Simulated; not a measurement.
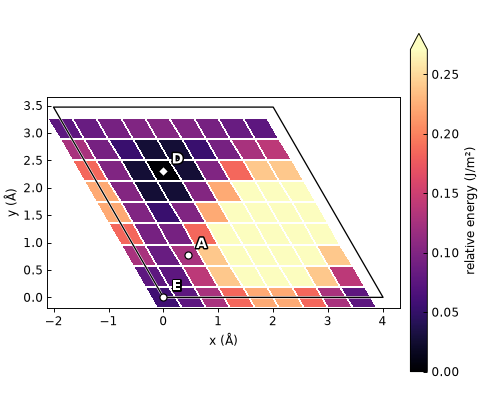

A bilayer of two BeTe sheets of the honeycomb type, the upper one turned by 180 degrees about the normal (4 atoms in the cell). 
- The upper layer of a bilayer is slid over the lower one; relaxed at each slide: nothing; the origin of the map has Be3 above Be1; the distance between the facing planes is held at 3.46 Å.
- Places are given modulo a cell vector. The map is drawn in real space over the plane of the slide.
- Grid: 9 × 9 points; 19 points were computed and 62 follow by symmetry.
- All energies are given in J/m² relative to the lowest grid point.
- At a held distance the lowest stacking need not be the one that binds best once the distance relaxes.
- All numbers below come from DFT PBE+D3(BJ), scalar-relativistic, plane waves, PAW. Settings: cutoff 420 eV, k-mesh 9×9×1, gaussian smearing 0.05 eV, no spin polarisation.

The picture shows one coloured cell a grid point, the outline of one cell of the plane, one colour for all values above the top of the scale, lettered points.

Question: What kind of point is each of A, D, E: minimum, saddle, maximum or slope?

Answer: A: on a slope; D: minimum; E: minimum. (In these two coordinates alone; a stationary point may lie a little off the grid point.)

Question: Rank the lettered points by energy, lowest first.

Answer: D (0.000 J/m²), E (0.057 J/m²), A (0.127 J/m²).

Cost: the run behind this (4 atoms in its input) took 7.5 min of wall time on one thread of AMD EPYC 7R43 (Zen 3). Launch command: `dft run input.yaml --threads 1 --pin off --max-ram 3072MiB --backend cpu --events-out ev --progress --plain --runs-dir out`. The host was shared with other jobs. The program was a development build.
